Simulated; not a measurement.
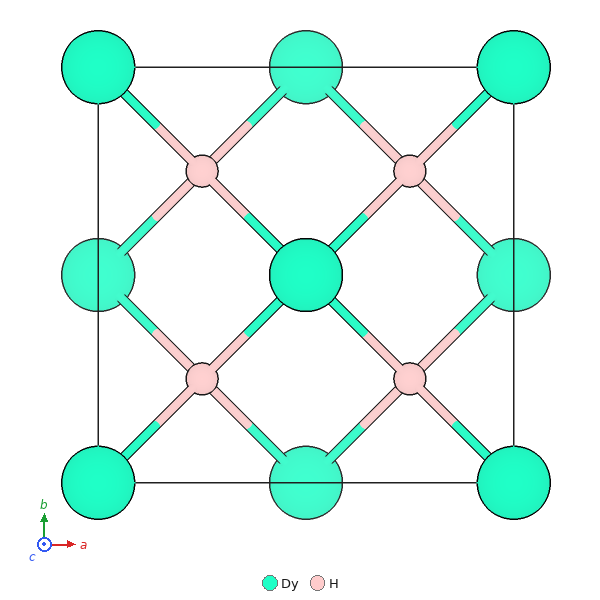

Crystal structure, ball-and-stick style, seen along the c axis. One conventional unit cell is framed, with atoms on its boundary repeated.

The box has a = 5.22 Å, b = 5.22 Å, c = 5.22 Å, α = 90.00°, β = 90.00°, γ = 90.00°.

A stick is drawn for Dy–H up to 2.85 Å (cut-off distances).

The composition is DyH₂.

### What kind of lattice is this?

Face-centred cubic.

### Describe the environment of the H atoms.

Four Dy in a tetrahedral arrangement at about 2.3 Å.

### Describe the bonded network.

The bonds build a three-dimensional framework.

The starting point was a structure type known for this compound. Earlier steps of the study may have refined or changed the cell and positions. A calculation with the program used it as input.

The PBEsol single point behind this (3 atoms in its input) needed 19 s (wall time) on 4 threads (processor not recorded). The program was a development build.
